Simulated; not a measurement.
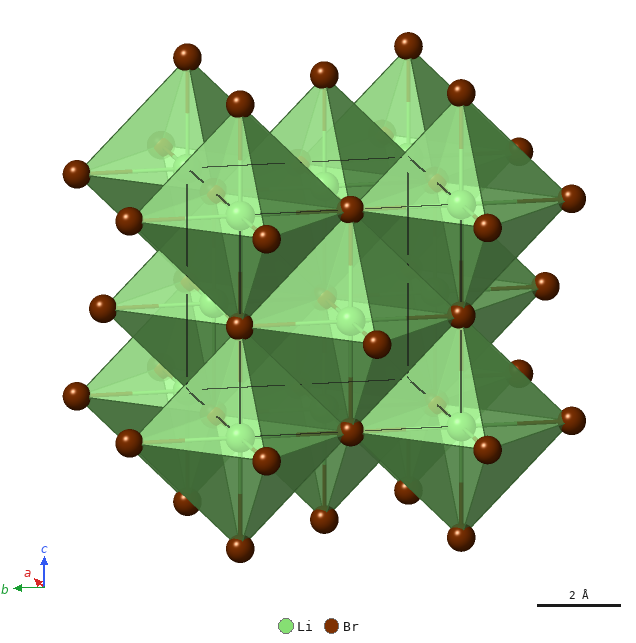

Polyhedral representation of a periodic structure, projected from a general direction. The lines enclose the conventional unit cell; boundary atoms appear with their images. Some atoms of the next cells are drawn as well.

LiBr, space group Fm-3m (No. 225), a = 5.48 Å, b = 5.48 Å, c = 5.48 Å, α = 90.00°, β = 90.00°, γ = 90.00°.

Computational set-up: G0W0 on HSE06, plane waves, PAW, E_cut = 420 eV, k-points about 0.33 Å⁻¹ apart, no spin polarisation.

Q: What does the calculation say: metal or gapped?

A: An insulator with a GW gap of 7.82 eV on the k-mesh; by the Kohn–Sham levels that the GW step starts from, with a gap of 6.21 eV, direct.

It goes back to a structure type filled with these elements by a generator (whether the compound takes this form wasn't checked). Earlier steps of the study may have refined or changed the cell and positions. It went into a calculation with the program.

Run time: the run behind this (2 atoms in its input) took 20 s on one NVIDIA H100 GPU, with 2 threads of AMD EPYC 7R13 (Zen 3). The host was shared, so the time is rough. The program was a development build.
